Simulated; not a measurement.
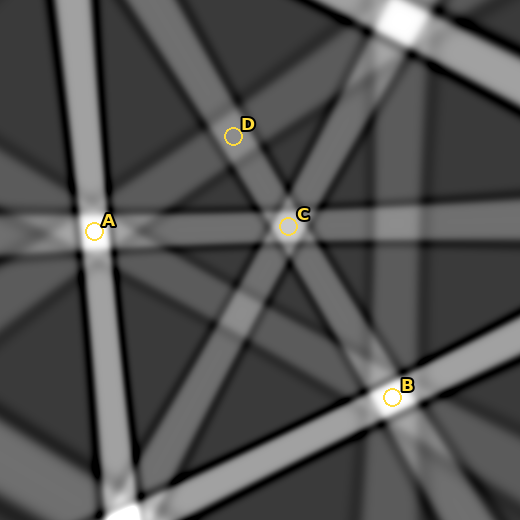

Simulated Kikuchi (electron backscatter) pattern at 10 kV: kinematic bands of width 2θ(Bragg) in gnomonic projection, seen from the camera side; the frame spans ±42° from its centre. Crystal: C, space group Pm-3m (No. 221), a = 1.755 Å. Structure: the input geometry of an electronic-structure calculation (not necessarily at equilibrium); the starting structure was generated, so it need not be a known form of this composition.

```cif
data_structure
_symmetry_space_group_name_H-M 'Pm-3m'
_symmetry_Int_Tables_number 221
_cell_length_a 1.7550
_cell_length_b 1.7550
_cell_length_c 1.7550
_cell_angle_alpha 90.000
_cell_angle_beta 90.000
_cell_angle_gamma 90.000
_cell_volume 5.41
loop_
_atom_site_label
_atom_site_type_symbol
_atom_site_symmetry_multiplicity
_atom_site_Wyckoff_symbol
_atom_site_fract_x
_atom_site_fract_y
_atom_site_fract_z
_atom_site_occupancy
C1 C 1 a 0.00000 0.00000 0.00000 1
```

Pole A is [011] and pole B is [101].

**Index the poles C and D.**

C is [111], 35.3° from A and 35.3° from B. D is [121], 30.0° from A and 54.7° from B.

**Which band joins A and C, and how wide is it?**

It comes from the planes common to both zones. The strongest order is 0 1 -1 with d = 1.241 Å, so the band is 2θ = 5.6° wide (λ = 0.1220 Å).

Timing: the run behind this took 1.7 s on 2 threads of Arm Neoverse N1. The host was shared, so the time is rough. The program was a development build.
